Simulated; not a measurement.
```cif
data_structure
_symmetry_space_group_name_H-M 'P 1'
_symmetry_Int_Tables_number 1
_cell_length_a 3.7850
_cell_length_b 3.7850
_cell_length_c 18.4942
_cell_angle_alpha 90.000
_cell_angle_beta 90.000
_cell_angle_gamma 120.000
_cell_volume 229.45
loop_
_atom_site_label
_atom_site_type_symbol
_atom_site_fract_x
_atom_site_fract_y
_atom_site_fract_z
_atom_site_occupancy
Zn1 Zn 0.00000 0.00000 0.00673 1
Zn2 Zn 0.66667 0.33333 0.34006 1
Zn3 Zn 0.33333 0.66667 0.67340 1
Si1 Si 0.33333 0.66667 0.15906 1
Si2 Si 0.00000 0.00000 0.49240 1
Si3 Si 0.66667 0.33333 0.82573 1
P1 P 0.33333 0.66667 0.04199 1
P2 P 0.00000 0.00000 0.37532 1
P3 P 0.66667 0.33333 0.70865 1
P4 P 0.66667 0.33333 0.20889 1
P5 P 0.33333 0.66667 0.54222 1
P6 P 0.00000 0.00000 0.87556 1
```

Space group R3m; started from the II-IV-V2 ordering on zincblende lattice prototype, which need not be the ambient phase.

Level of theory: DFT, PBE, plane waves, PAW.

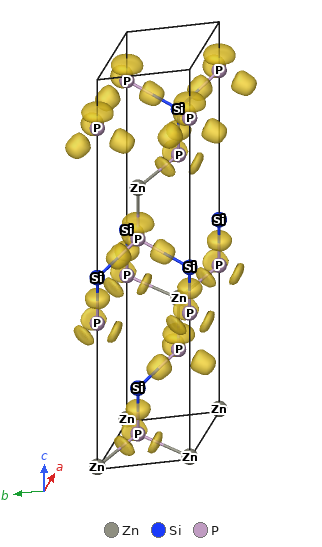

ZnSiP$_{2}$. Isosurface of the ELF at 0.85 (yellow), seen at an oblique angle. Only the valence region is drawn (cores and ρ < 0.01 e/Å³ removed). Sticks mark near contacts.

Core electrons are frozen (PAW), and the valence fields are smoothed inside the atomic spheres.

> Describe the localisation domains.

The ELF exceeds this value in twelve regions between bonded P–Si atoms (shared pairs) and twelve lobes of the valence shell of P pointing towards Zn (polar bonds), counted in one cell of 12 atoms. Regions shared between cells count once.

Values along some short contacts:
Si–P (2.17 Å): the ELF peaks at about 0.90 between the atoms; localised, covalent bonding. Zn–P (2.28 Å): the ELF peaks at about 0.90 in the valence shell of P, 0.8 Å from its nucleus, and is about 0.65 at the midpoint.

Cost: a run of the PBE band structure behind this (4 atoms in its input) took 19 s on 2 threads of Arm Neoverse N1, with a peak memory of 0.41 GiB. Command: `dft run input.yaml --threads 2 --pin off --max-ram 2211MiB --backend cpu --events-out ev --progress --plain --runs-dir out`. The host was shared, so the time is rough. The program was a development build.
